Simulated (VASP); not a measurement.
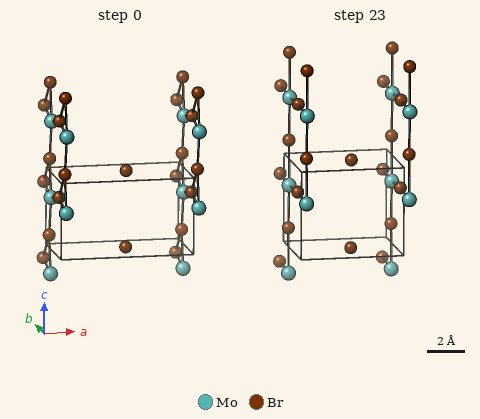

The structure of solid MoBr$_{3}$ (a generated structure, set up in Amm2) before (left) and after (right) a relaxation, at one scale.

A ball-and-stick model of the cell of the calculation, repeated 1 × 1 × 2 with one cell outlined, seen slightly off an axis.

The run lets cell and atoms move.

These are results of Kohn-Sham DFT of a periodic cell, PBE, VASP PAW PBE potentials, recommended in VASP, not measurements.

The input:
```
PREC = Normal
ENCUT = 520
EDIFF = 1E-4
ISMEAR = 0
SIGMA = 0.15
LREAL = F
LASPH = T
NELM = 60
ALGO = Fast
ISIF = 3
LWAVE = F
LCHARG = F
GGA = PE
IBRION = 2
NSW = 24
EDIFFG = -0.08
```

Command:
```bash
cat potpaw_PBE.64/Mo_sv/POTCAR potpaw_PBE.64/Br/POTCAR > POTCAR
mpirun -np 1 vasp_std > vasp.out
```

Describe what moved and what it gained.

The relaxation stopped without meeting its thresholds, so the last structure isn't shown to be converged. The largest moves relative to the cell, 0.37 Å, are those of Br atoms. Largest moves by element: Br 0.37 Å, Mo 0.17 Å. The drawn cell changes as follows: a 7.333 → 5.681 Å (−22.5 %), b = c 4.270 → 4.910 Å (+15.0 %), α 92.1° → 91.8°; the volume changes by +2.5 %. Among the contacts that change: Br–Br 2.329 → 3.407 Å, Br–Mo 2.119 → 2.505 Å, Br–Br 3.057 → 3.419 Å, Br–Mo 2.252 → 2.413 Å. Near contacts open, among them: Br–Br (2.33 → 3.41 Å). Among the angles between lasting bonds that change: Br–Mo–Br 66.7° → 85.7°, Br–Mo–Br 155.4° → 173.8°, Mo–Br–Mo 155.4° → 173.8°. The space group stays Amm2 (No. 38). Over 23 geometry steps the energy falls by 1355 meV per atom. Largest force component: 8.9 eV/Å at the start, 0.56 eV/Å at the end. The pressure goes from 25.39 to 0.66 GPa.

Limits of the set-up: without a dispersion correction the spacing of layers or molecules that only dispersion holds together is unreliable.

Cost: the PBE cell relaxation behind this (4 atoms in its input) lasted 5.2 min of wall time on one MPI rank of Intel Xeon Platinum 8488C (Sapphire Rapids). The host was shared with other jobs, which can slow a run.
